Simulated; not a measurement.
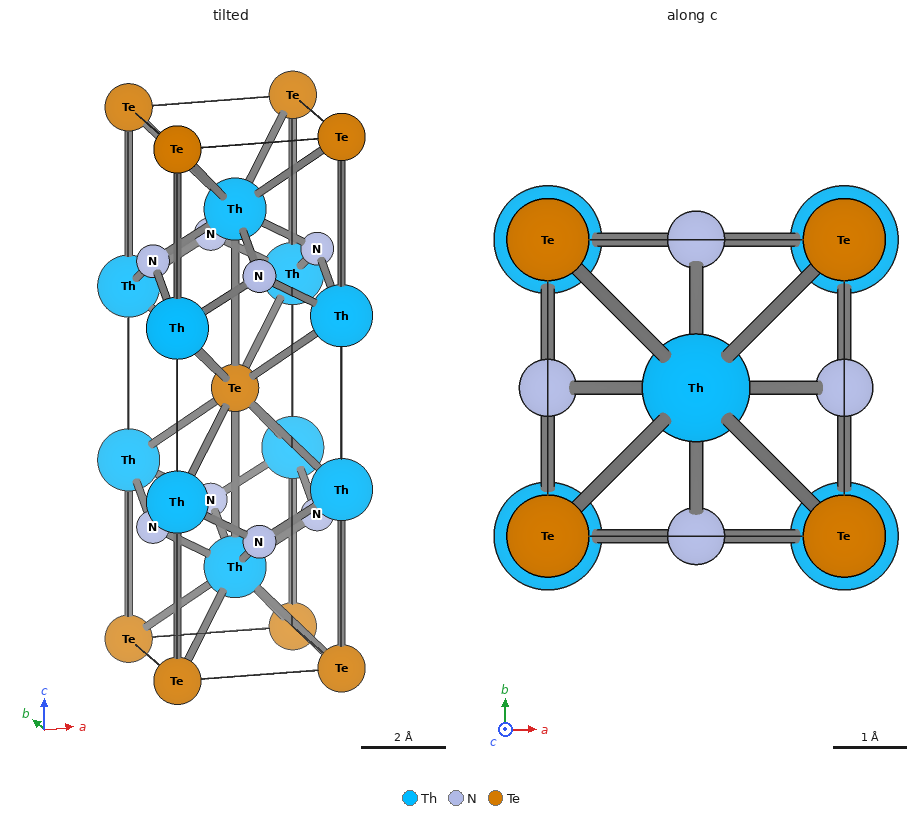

Drawn in the ball-and-stick manner and seen slightly off an axis and along the c axis. The parallelepiped is the conventional unit cell. Cell: a = 4.10 Å, b = 4.10 Å, c = 13.18 Å, α = 90.00°, β = 90.00°, γ = 90.00°.

The structure comes from a structure type known for this compound. Earlier steps of the study may have refined or changed the cell and positions. The program was used for an electronic-structure calculation on it.

Explain the picture.

The stoichiometry is Th2TeN2. Space group I4/mmm (No. 139), lattice body-centred tetragonal. Type of structure: ThCr₂Si₂ type. With Z = 2, the cell contains 4 Th, 2 Te, 4 N.

The numbers come from an electronic-structure code, DFT r2SCAN, scalar-relativistic, plane waves, PAW, using a basis cut at 500 eV, k-points about 0.27 Å⁻¹ apart, Gaussian smearing of 0.05 eV, no spin polarisation.

How large a gap does the method give, if there is one?

A semiconductor at this level, with a gap of 2.03 eV, direct.

What are the atomic charges by Bader's partition?

Th +2.37 e; Te -1.28 e; N -1.73 e.

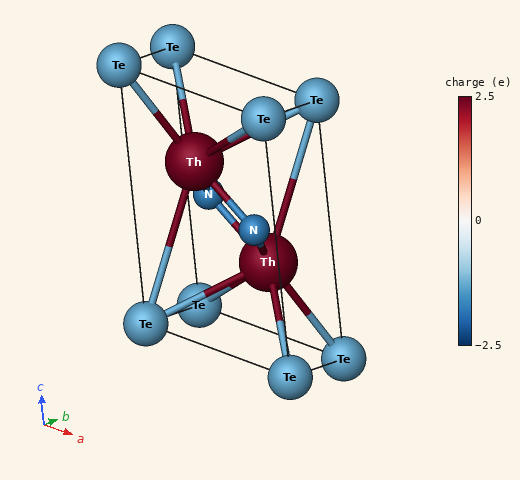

The atoms coloured by those charges. The run's cell of 5 atoms is drawn in a reduced setting, so axes and origin can differ from the first picture.

Does the calculation find this structure at rest?

Yes. All forces vanish to within 0.01 eV/Å. The pressure is 0.0 GPa, close to zero.

The r2SCAN single point behind this (5 atoms in its input) took 38 s of wall time on 8 threads (processor not recorded). Launch command: `dft run input.yaml --threads 8 --pin off --max-ram 14336MiB --backend cpu --events-out ev --progress --plain --runs-dir out`. The program was a development build.
